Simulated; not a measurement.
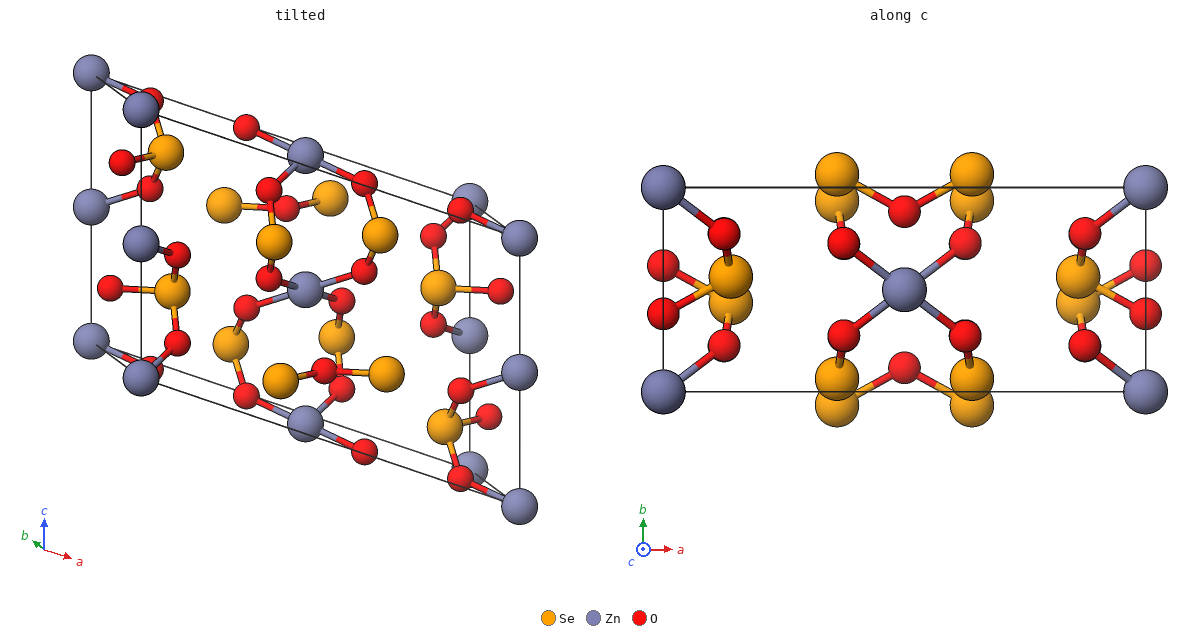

The figure gives a ball-and-stick picture of the atoms, viewed slightly off an axis and along the c axis. The conventional unit cell is outlined; an atom on or near a face, edge or corner is repeated at each equivalent position. Cell: a = 12.45 Å, b = 4.89 Å, c = 8.03 Å, α = 90.00°, β = 111.95°, γ = 90.00°.

The geometry is that of a generated cell, made by putting these elements into a known structure type (the compound may or may not exist in this form), without relaxation. It was run through an electronic-structure code as a DFT input.

> Summary of the structure:

The formula is ZnSe2O5. The symmetry is that of C2/c (No. 15), on a base-centred monoclinic lattice. It has 32 atoms to the cell (4 Zn, 8 Se, 20 O). About every Se there are three O in a trigonal pyramidal arrangement at about 1.7 to 1.8 Å. The Zn atoms are each bonded to four O in a distorted square planar arrangement at about 1.9 Å. O takes three kinds of site: 4e with two Se in a bent arrangement at about 1.8 Å; 8f with one Se and one Zn in a bent arrangement (about 1.7 Å to Se, 1.9 Å to Zn); 8f with one Se and one Zn in a bent arrangement (about 1.7 Å to Se, 2.0 Å to Zn). The bonds build ZnSe2O5 chains along [001].

All computed values are from the program, DFT, PAW plane waves, r2SCAN. Settings: a kinetic-energy cutoff of 500 eV, k-points about 0.28 Å⁻¹ apart, Fermi-Dirac smearing of 0.016 eV, no spin polarisation.

> Is it conducting or gapped at this level?

A semiconductor at this level, with a gap of 2.96 eV on the k-mesh.

> Give the Bader charge of each element.

Zn +1.43 e; Se +2.11 e; O -1.14 to -1.09 e.

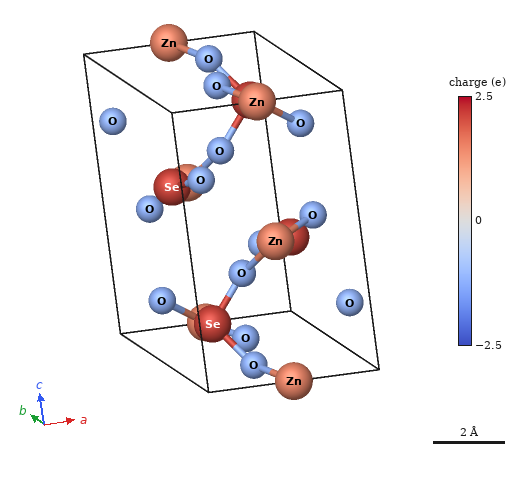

The atoms coloured by those charges. The run's cell of 16 atoms is drawn, so axes and origin can differ from the first picture.

> Does this geometry sit at a stationary point of the energy?

No. The largest force is 0.48 eV/Å. The pressure is 1.4 GPa. The stress isn't hydrostatic: its largest component is 3.0 GPa in size.

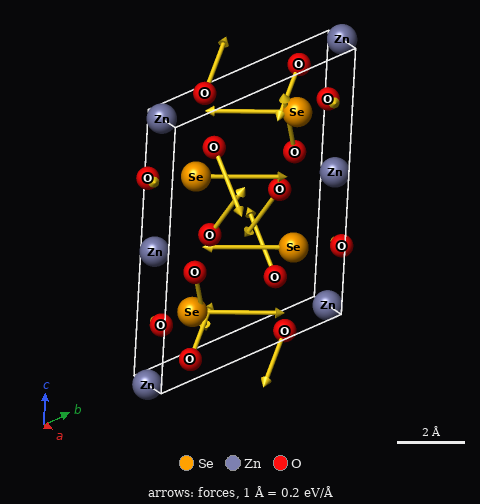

The forces as arrows. The run's cell of 16 atoms is drawn, so axes and origin can differ from the first picture.

Run time: the run behind this (16 atoms in its input) took 5.8 min on one thread (processor not recorded). The program was a development build.
